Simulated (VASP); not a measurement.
## BaTiO3: what each functional gives, and what it costs

How does the gap of BaTiO3 depend on the functional? The levels: LDA, PBEsol, PBE, r2SCAN, TB-mBJ, AM05, HSE06, B3LYP, PBE-EpsX, PBE + SOC and TB-mBJ + SOC. LASPH is on for some levels and off for others; the table marks which. The start is a cell from a database of measured crystal structures.

Main program and level: VASP 6.6.1; LDA; plane waves and PAW (Ba_sv, Ti_sv, O), in the first sound run; inputs show where later runs differ.

The database entry behind the starting cell differs from later determinations by our own check (c/a about 0.6 % short), so it need not match the best structure at ambient conditions.

## Step 1: The structure

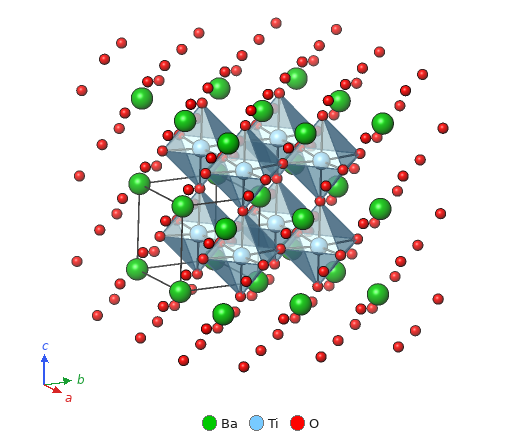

Start, viewed slightly off an axis; barium green, titanium blue, oxygen red. 2×2×2 cells are drawn. Some periodic images of atoms are drawn too.

Coordinates:

```xyz
5
Lattice="3.9998 0.0000 0.0000 0.0000 3.9998 0.0000 0.0000 0.0000 4.0180" Properties=species:S:1:pos:R:3 pbc="T T T"
Ba    0.0000    0.0000    0.0000
Ti    1.9999    1.9999    1.9688
O     1.9999    1.9999    0.0763
O     1.9999    0.0000    2.0773
O     0.0000    1.9999    2.0773
```

## Step 2: Bands with LDA, k 4×4×4

Levels along the symmetry lines show where the bands peak and cross; KPOINTS_OPT computes them in the converged potential. LDA, the lowest rung, knows the local density alone.

Contents of INCAR:

```
SYSTEM = BaTiO3
PREC = Accurate
ENCUT = 520
EDIFF = 1E-06
NELM = 100
ISMEAR = 0
SIGMA = 0.02
LREAL = .FALSE.
ALGO = Normal
GGA = CA
NBANDS = 35
LORBIT = 11
LWAVE = .FALSE.
LCHARG = .FALSE.
KPAR = 8
```

Contents of POSCAR:

```
BaTiO3
1.0
    3.9998000000      0.0000000000      0.0000000000
    0.0000000000      3.9998000000      0.0000000000
    0.0000000000      0.0000000000      4.0180000000
Ba Ti O
1 1 3
Direct
    0.0000000000      0.0000000000      0.0000000000
    0.5000000000      0.5000000000      0.4900000000
    0.5000000000      0.5000000000      0.0190000000
    0.5000000000      0.0000000000      0.5170000000
    0.0000000000      0.5000000000      0.5170000000
```

Contents of KPOINTS:

```
Automatic mesh
0
Gamma
4 4 4
0 0 0
```

Contents of KPOINTS_OPT:

```
Line mode
16
Line-mode
Reciprocal
  0.00000000   0.00000000   0.00000000 GAMMA
  0.00000000   0.50000000   0.00000000 X

  0.00000000   0.50000000   0.00000000 X
  0.50000000   0.50000000   0.00000000 M

  0.50000000   0.50000000   0.00000000 M
  0.00000000   0.00000000   0.00000000 GAMMA

  0.00000000   0.00000000   0.00000000 GAMMA
  0.00000000   0.00000000   0.50000000 Z

  0.00000000   0.00000000   0.50000000 Z
  0.00000000   0.50000000   0.50000000 R

  0.00000000   0.50000000   0.50000000 R
  0.50000000   0.50000000   0.50000000 A

  0.50000000   0.50000000   0.50000000 A
  0.00000000   0.00000000   0.50000000 Z

  0.00000000   0.50000000   0.00000000 X
  0.00000000   0.50000000   0.50000000 R

  0.50000000   0.50000000   0.00000000 M
  0.50000000   0.50000000   0.50000000 A
```

The projector-augmented-wave data sets are Ba_sv, Ti_sv and O (PBE family, release 64).

Command:

```console
mpirun -np 8 vasp_std
```

Numbers of over 12 decimals in the logs are rounded to 6 here.

The log of the run:

```text
[banner, memory and clock lines left out]
running    8 mpi-ranks, on    1 nodes
 distrk:  each k-point on    1 cores,    8 groups
 distr:  one band on    1 cores,    1 groups

 POSCAR found type information on POSCAR BaTiO
 POSCAR found :  3 types and       5 ions
|                                                                             |
|           W    W    AA    RRRRR   N    N  II  N    N   GGGG   !!!           |
|           W    W   A  A   R    R  NN   N  II  NN   N  G    G  !!!           |
|           W    W  A    A  R    R  N N  N  II  N N  N  G       !!!           |
|           W WW W  AAAAAA  RRRRR   N  N N  II  N  N N  G  GGG   !            |
|           WW  WW  A    A  R   R   N   NN  II  N   NN  G    G                |
|           W    W  A    A  R    R  N    N  II  N    N   GGGG   !!!           |
|                                                                             |
|     For optimal performance we recommend to set                             |
|       NCORE = 2 up to number-of-cores-per-socket                            |
|     NCORE specifies how many cores store one orbital (NPAR=cpu/NCORE).      |
|     This setting can greatly improve the performance of VASP for DFT.       |
|     The default, NCORE=1 might be grossly inefficient on modern             |
|     multi-core architectures or massively parallel machines. Do your        |
|     Unfortunately you need to use the default for GW and RPA                |
|     calculations (for HF NCORE is supported but not extensively tested      |
|     yet).                                                                   |
|                                                                             |

|                                                                             |
|               ----> ADVICE to this user running VASP <----                  |
|                                                                             |
|     You enforced a specific xc type in the INCAR file but a different       |
|     [... a line on the potential file left out ...]
|     I HOPE YOU KNOW WHAT YOU ARE DOING!                                     |
|                                                                             |

 LDA part: xc-table for (Slater(with rela. corr.)+CA(PZ))
 , standard interpolation
 POSCAR, INCAR and KPOINTS ok, starting setup
 FFT: planning ... GRIDC
 FFT: planning ... GRID_SOFT
 FFT: planning ... GRID
 WAVECAR not read
 entering main loop
       N       E                     dE             d eps       ncg     rms          rms(c)
DAV:   1     0.395268910712E+03    0.39527E+03   -0.19704E+04  1260   0.124E+03
DAV:   2    -0.123469453479E+02   -0.40762E+03   -0.37777E+03  1384   0.354E+02
DAV:   3    -0.529850353711E+02   -0.40638E+02   -0.40012E+02  1806   0.110E+02
DAV:   4    -0.545944522610E+02   -0.16094E+01   -0.16035E+01  1767   0.186E+01
DAV:   5    -0.546257591186E+02   -0.31307E-01   -0.31290E-01  1623   0.218E+00    0.229E+01
DAV:   6    -0.450067358727E+02    0.96190E+01   -0.28965E+01  1596   0.524E+01    0.104E+01
DAV:   7    -0.444999781926E+02    0.50676E+00   -0.63454E+00  1457   0.186E+01    0.712E+00
DAV:   8    -0.442762554756E+02    0.22372E+00   -0.89294E-01  1488   0.807E+00    0.248E+00
DAV:   9    -0.443250137575E+02   -0.48758E-01   -0.20188E-01  1736   0.265E+00    0.222E+00
DAV:  10    -0.442762935494E+02    0.48720E-01   -0.37092E-01  1352   0.533E+00    0.844E-01
DAV:  11    -0.442625271661E+02    0.13766E-01   -0.38236E-02  1429   0.174E+00    0.109E-01
DAV:  12    -0.442626094916E+02   -0.82325E-04   -0.11022E-03  1582   0.209E-01    0.597E-02
DAV:  13    -0.442626249905E+02   -0.15499E-04   -0.12752E-04  1486   0.884E-02    0.132E-02
DAV:  14    -0.442626244557E+02    0.53480E-06   -0.11088E-05  1731   0.258E-02    0.108E-02
DAV:  15    -0.442626236302E+02    0.82543E-06   -0.22325E-06  1382   0.117E-02
   1 F= -.44262624E+02 E0= -.44262624E+02  d E =-.159618E-79
 Start KPOINTS_OPT (optional k-point list driver)
k-point batch [1-18\144]
       N       E                     dE             ncg
DAV:   1     0.236814109265E+03   -0.88028E+04     1260
DAV:   2    -0.657573929798E+04   -0.68126E+04     1383
DAV:   3    -0.724669107811E+04   -0.67095E+03     1740
DAV:   4    -0.726952464650E+04   -0.22834E+02     1736
DAV:   5    -0.727003205947E+04   -0.50741E+00     1487
DAV:   6    -0.727004407907E+04   -0.12020E-01     1575
DAV:   7    -0.727004449264E+04   -0.41357E-03     1524
DAV:   8    -0.727004450867E+04   -0.16032E-04     1385
DAV:   9    -0.727004450933E+04   -0.66018E-06     1191
[...]
k-point batch [127-144\144]
       N       E                     dE             ncg
DAV:   1     0.379988756853E+03   -0.25396E+05     1263
DAV:   2    -0.665660740736E+04   -0.70366E+04     1348
DAV:   3    -0.742443375743E+04   -0.76783E+03     1854
DAV:   4    -0.745665174122E+04   -0.32218E+02     1656
DAV:   5    -0.745752209243E+04   -0.87035E+00     1695
DAV:   6    -0.745753651417E+04   -0.14422E-01     1603
DAV:   7    -0.745753703443E+04   -0.52026E-03     1689
DAV:   8    -0.745753705806E+04   -0.23636E-04     1183
DAV:   9    -0.745753705885E+04   -0.78487E-06     1210
```

Run time: 30 s. Hardware: 8 MPI ranks of Intel Xeon 6975P-C (Granite Rapids), shared host; peak memory 1.7 GiB; 3.9 min of CPU time.

The logs omit lines about the potential files and the build; timing stands in the text.

Parts of OUTCAR (step 2):

```text
ion  position               nearest neighbor table
   1  0.000  0.000  0.000-   4 2.79   5 2.79   5 2.79   4 2.79   3 2.83   3 2.83   3 2.83   3 2.83
                             4 2.88   5 2.88   5 2.88   4 2.88   2 3.45   2 3.45   2 3.45   2 3.45
   2  0.500  0.500  0.490-   3 1.89   4 2.00   5 2.00   4 2.00   5 2.00   3 2.13   1 3.45   1 3.45
                             1 3.45   1 3.45   1 3.49   1 3.49   1 3.49   1 3.49
   3  0.500  0.500  0.019-   2 1.89   2 2.13   1 2.83   1 2.83   1 2.83   1 2.83
   4  0.500  0.000  0.517-   2 2.00   2 2.00   1 2.79   1 2.79   1 2.88   1 2.88
   5  0.000  0.500  0.517-   2 2.00   2 2.00   1 2.79   1 2.79   1 2.88   1 2.88

  LATTYP: Found a simple tetragonal cell.
 ALAT       =     3.9998000000
 C/A-ratio  =     1.0045502275

 Subroutine GETGRP returns: Found  8 space group operations
 (whereof  8 operations were pure point group operations)

The static configuration has the point symmetry C_4v.

 Found     18 irreducible k-points:

   k-points           NKPTS =     18   k-points in BZ     NKDIM =     18   number of bands    NBANDS=     35

   dimension x,y,z NGX =    30 NGY =   30 NGZ =   30
   dimension x,y,z NGXF=    60 NGYF=   60 NGZF=   60

   ENCUT  =  520.0 eV  38.22 Ry    6.18 a.u.   7.44  7.44  7.47*2*pi/ulx,y,z

   NELECT =      40.0000    total number of electrons

 k-points in reciprocal lattice and weights: Automatic mesh
   0.00000000  0.00000000  0.00000000       0.016
   0.25000000  0.00000000  0.00000000       0.062
   0.50000000  0.00000000  0.00000000       0.031
   0.25000000  0.25000000  0.00000000       0.062
   0.50000000  0.25000000  0.00000000       0.062
   0.50000000  0.50000000  0.00000000       0.016
   0.00000000  0.00000000  0.25000000       0.031
   0.25000000  0.00000000  0.25000000       0.125
   0.50000000  0.00000000  0.25000000       0.062
[...]
0.50000000  0.25000000  0.50000000       0.062
   0.50000000  0.50000000  0.50000000       0.016

 average (electrostatic) potential at core
       1 -32.8711       2 -76.5912       3 -69.6959       4 -69.5877       5 -69.5877

 E-fermi :   3.7481

 k-point     1 :       0.0000    0.0000    0.0000
  band No.  band energies     occupation
    ...
     16       2.2346      2.00000
     17       2.3278      2.00000
     18       3.1885      2.00000
     19       3.1944      2.00000
     20       3.1944      2.00000
     21       5.1516      0.00000
     22       5.3775      0.00000
     23       5.3775      0.00000
     24       7.4683      0.00000
     25       7.5558      0.00000
    ...

 k-point     2 :       0.2500    0.0000    0.0000
  band No.  band energies     occupation
    ...
     16       1.8044      2.00000
     17       1.9065      2.00000
     18       2.2285      2.00000
     19       2.8020      2.00000
     20       2.9092      2.00000
     21       5.4404      0.00000
     22       6.1400      0.00000
     23       6.1568      0.00000
     24       7.5350      0.00000
     25       8.6527      0.00000
    ...

 k-point     3 :       0.5000    0.0000    0.0000
  band No.  band energies     occupation
    ...
     16       1.4859      2.00000
     17       1.6196      2.00000
     18       1.7198      2.00000
     19       2.5276      2.00000
     20       2.6394      2.00000
     21       5.5160      0.00000
     22       6.9244      0.00000
     23       6.9622      0.00000
     24       7.5233      0.00000
     25       9.3536      0.00000
    ...

  Total       -2.7095274     -2.7095274     -2.2876284      0.0000000     -0.0000000      0.0000000
  in kB      -67.5332493    -67.5332493    -57.0176857      0.0000000     -0.0000000      0.0000000
  external PRESSURE =     -64.0280614 kB  Pullay stress =       0.0000000 kB

  energy-cutoff  :      520.00
  volume of cell :       64.28
      direct lattice vectors                 reciprocal lattice vectors
     3.999800000  0.000000000  0.000000000     0.250012501  0.000000000  0.000000000
     0.000000000  3.999800000  0.000000000     0.000000000  0.250012501  0.000000000
     0.000000000  0.000000000  4.018000000     0.000000000  0.000000000  0.248880040

 POSITION                                       TOTAL-FORCE (eV/Angst)
 -----------------------------------------------------------------------------------
      0.00000      0.00000      0.00000         0.000000      0.000000      0.035939
      1.99990      1.99990      1.96882         0.000000      0.000000     -0.241648
      1.99990      1.99990      0.07634         0.000000     -0.000000      0.396102
      1.99990      0.00000      2.07731         0.000000      0.000000     -0.095197
      0.00000      1.99990      2.07731         0.000000      0.000000     -0.095197
 -----------------------------------------------------------------------------------
    total drift:                                0.000000      0.000000      0.000181

  FREE ENERGIE OF THE ION-ELECTRON SYSTEM (eV)
  ---------------------------------------------------
  free  energy   TOTEN  =       -44.2626236302 eV

  energy  without entropy=      -44.2626236302  energy(sigma->0) =      -44.26262363

 total charge
# of ion       s       p       d       tot
------------------------------------------
    1        2.001   5.619   0.338   7.958
    2        2.215   6.278   1.746  10.240
    3        1.552   3.440   0.000   4.993
    4        1.550   3.440   0.000   4.990
    5        1.550   3.440   0.000   4.990
--------------------------------------------------
tot          8.868  22.217   2.084  33.170

[... 3 further parts left out ...]
```

Harder data sets than Ba_sv exist (the GW ones), and pressures, volumes and forces can shift noticeably with them. The PAW data sets were made with PBE, though LDA sets exist; this is a small mismatch. At this level the cell is under a tension of 6.4 GPa, so at these settings it is away from equilibrium.

Numbers from this step:

```
SCF cycles                        : 15
electrons                         : 40
bands                             : 35
irreducible k-points              : 18
symmetry operations               : 8
free energy (TOTEN)               : -44.26 eV
Fermi energy                      : 3.748 eV
pressure                          : -6.403 GPa
metallic                          : no
least gap on mesh and path        : 1.668 eV
least direct gap on mesh and path : 1.955 eV
valence top at k                  : 0.5, 0.5, 0.5
conduction bottom at k            : 0, 0, 0
least direct gap at k             : 0, 0.03333, 0
```

Electronic bands along the path, in eV, zero at the valence-band top; v1 is the highest filled band, c1 the lowest empty one:

```tsv
point	v4	v3	v2	v1	c1	c2	c3	c4
Γ	-1.16	-0.30	-0.29	-0.29	1.67	1.89	1.89	3.98
X	-1.86	-1.76	-0.96	-0.84	2.03	3.44	3.48	4.04
M	-1.77	-0.97	-0.97	-0.09	3.49	3.49	3.87	4.70
Γ	-1.16	-0.30	-0.29	-0.29	1.67	1.89	1.89	3.98
Z	-1.97	-1.97	-0.71	-0.71	1.83	3.51	3.51	3.99
R	-1.74	-0.90	-0.88	-0.17	3.46	3.52	3.86	4.82
A	-2.42	-0.08	-0.08	0.00	4.12	4.12	4.12	6.47
Z	-1.97	-1.97	-0.71	-0.71	1.83	3.51	3.51	3.99
jump to X	-1.86	-1.76	-0.96	-0.84	2.03	3.44	3.48	4.04
R	-1.74	-0.90	-0.88	-0.17	3.46	3.52	3.86	4.82
jump to M	-1.77	-0.97	-0.97	-0.09	3.49	3.49	3.87	4.70
A	-2.42	-0.08	-0.08	0.00	4.12	4.12	4.12	6.47
```

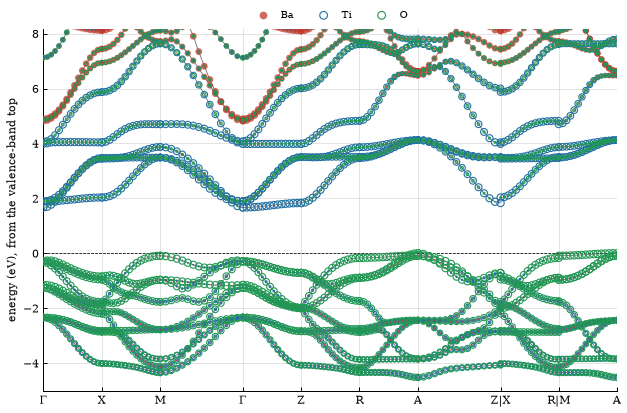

Electronic bands along the path; dots are coloured as in the legend, and their area grows with the weight.

Force by atom:

```tsv
atom	x (eV/Å)	y (eV/Å)	z (eV/Å)	size
Ba1	0.000	0.000	0.036	0.036
Ti2	0.000	0.000	-0.242	0.242
O3	0.000	0.000	0.396	0.396
O4	0.000	0.000	-0.095	0.095
O5	0.000	0.000	-0.095	0.095
```

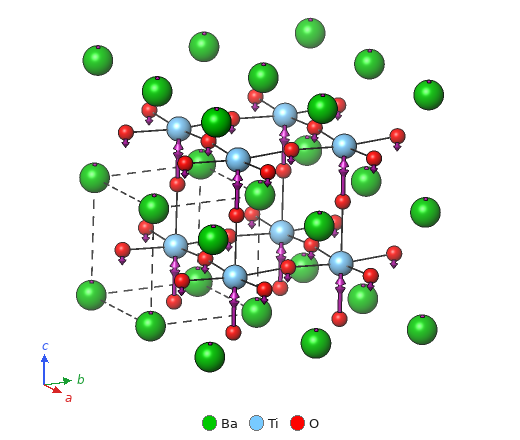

Force as arrows, the longest 0.396 eV/Å. 2×2×2 cells are drawn. Some periodic images of atoms are drawn too.

The gap is 1.67 eV, indirect, from A to Γ.

(Continued in part 2 of 6.)

[Lines on the potential files, build, host, timing and source positions are cut from VASP's logs without a mark.]

[Logs are printed without paths, hosts, clocks, repeated set-up lines and the standing remarks that a program may print on its own settings, such as how far it seeks lower states.]

[Hosts, paths, dates, database ids (printed as entryN), source tags and the programs' standing remarks are cut or masked in the printed files.]

[A measured line is paired with the nearest computed mode of its activity, which favours agreement.]

[In band tables of VASP the shares of atoms and orbitals are scaled to a sum of 1 inside the atoms' spheres.]
